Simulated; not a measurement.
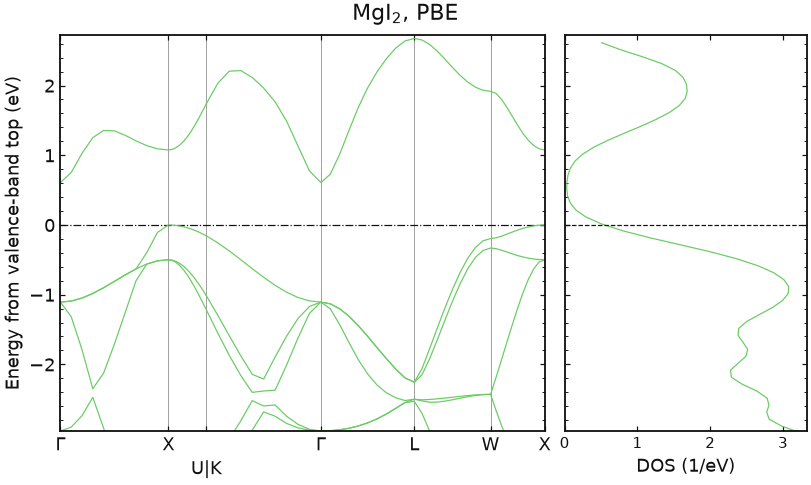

Band structure and density of states of fluorite-type MgI₂, space group Fm-3m (No. 225), 3 atoms in the primitive cell, relaxed with r2SCAN (cubic a = 7.511 Å). PBE, built-in PAW set, no spin polarisation, no spin-orbit coupling, 6×6×6 k mesh, 420 eV cutoff, Fermi-Dirac smearing of 0.02 eV. Energies are counted from the top of the valence band. The DOS curve is built from the levels of the k mesh with Gaussians 0.55 eV wide, which also blur the band edges; ripples of that width can come from the mesh.

A semiconductor. The gap along this path is 0.61 eV and indirect, from the valence-band top at X to the conduction-band bottom at Γ; the smallest direct gap is 1.08 eV, at X. The top valence level at X is a single band, not degenerate (spin aside). The top valence band spans 2.3 eV and the lowest conduction band 2.1 eV. The direct gaps are 2.11 eV at W, 1.08 eV at X and 1.71 eV at Γ.

Spin-orbit coupling is left out, which matters for I. LDA, GGA and most meta-GGA functionals understate gaps. The usual form of MgI2 is the layered CdI2 type.

The PBE band structure behind this (3 atoms in its input) needed 2.7 s on 2 threads of Arm Neoverse V2, with a peak memory of 0.36 GiB. Command: `dft run input.yaml --threads 2 --pin off --max-ram 2211MiB --backend cpu --events-out ev --progress --plain --runs-dir out`. The host was shared, and the program was a development build.
